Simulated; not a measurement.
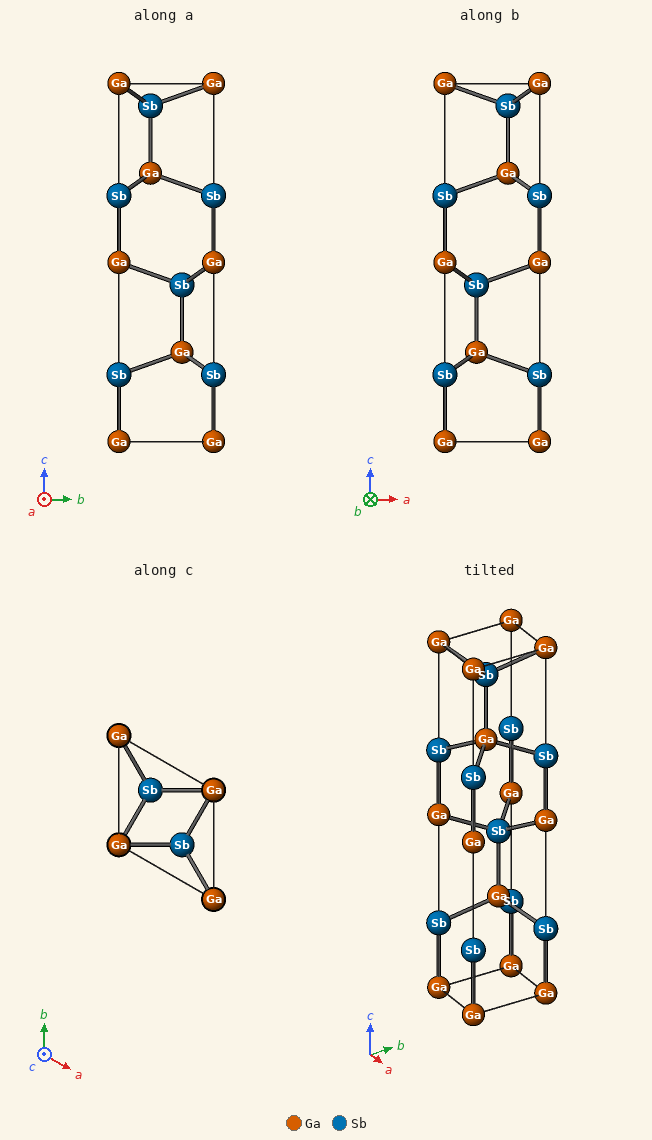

Ball-and-stick drawing of the structure, looking along the a axis, along the b axis, along the c axis and slightly off an axis. The edges of the conventional unit cell are marked.

Lattice parameters: a = 4.310 Å, b = 4.310 Å, c = 14.128 Å, α = 90.00°, β = 90.00°, γ = 120.00°.

> Reconstruct the structure as a table of Wyckoff sites, with free fractional coordinates to two decimals.

Space group P6_3mc (No. 186).
```
atom  site       x       y     z
  Ga    2a    0.00    0.00  0.00
  Ga    2b  0.3333  0.6667  0.25
  Sb    2a    0.00    0.00  0.19
  Sb    2b  0.3333  0.6667  0.44
```

The structure comes from a structure type filled with these elements by a generator (whether the compound takes this form wasn't checked). It is drawn as it came out of a relaxation with DFT, r2SCAN+rVV10, plane waves, PAW.

Time and hardware: the r2SCAN+rVV10 relaxation behind this (8 atoms in its input) took 17 s on 4 threads of AMD EPYC 9R45 (Zen 5), with a peak memory of 1.3 GiB. The host was shared, and the program was a development build.
